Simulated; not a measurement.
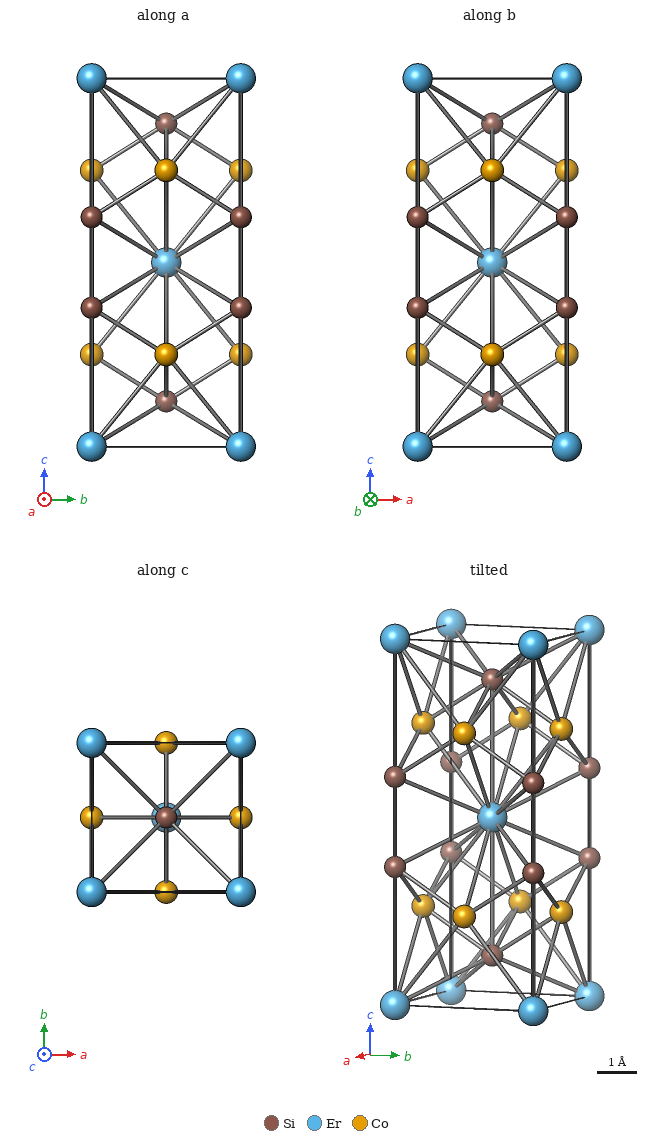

This ball-and-stick model is shown along the a axis, along the b axis, along the c axis and slightly off an axis. Lines trace the edges of the conventional unit cell.

Lattice parameters: a = 3.8735 Å, b = 3.8735 Å, c = 9.5664 Å, α = 90.000°, β = 90.000°, γ = 90.000°.

Convert the drawing into a CIF in P1 with every atom of the cell, with free fractional coordinates to two decimals.

```cif
data_structure
_symmetry_space_group_name_H-M 'P 1'
_symmetry_Int_Tables_number 1
_cell_length_a 3.8735
_cell_length_b 3.8735
_cell_length_c 9.5664
_cell_angle_alpha 90.000
_cell_angle_beta 90.000
_cell_angle_gamma 90.000
_cell_volume 143.53
loop_
_atom_site_label
_atom_site_type_symbol
_atom_site_fract_x
_atom_site_fract_y
_atom_site_fract_z
_atom_site_occupancy
Si1 Si 0.50 0.50 0.88 1
Si2 Si 0.00 0.00 0.62 1
Er1 Er 0.00 0.00 0.00 1
Co1 Co 0.50 0.00 0.75 1
Co2 Co 0.00 0.50 0.75 1
Si3 Si 0.00 0.00 0.38 1
Si4 Si 0.50 0.50 0.12 1
Er2 Er 0.50 0.50 0.50 1
Co3 Co 0.00 0.50 0.25 1
Co4 Co 0.50 0.00 0.25 1
```

Shown is a generated cell, made by putting these elements into a known structure type (the compound may or may not exist in this form), as it stood before any relaxation. A calculation with the program used it as input.

At this level of theory the cell isn't at rest (force components up to 1.1 eV/Å), so its distances can differ from those at equilibrium, the more so the softer the solid.

Time and hardware: the run behind this (5 atoms in its input) took 62 s of wall time on one thread (processor not recorded). The program was a development build.
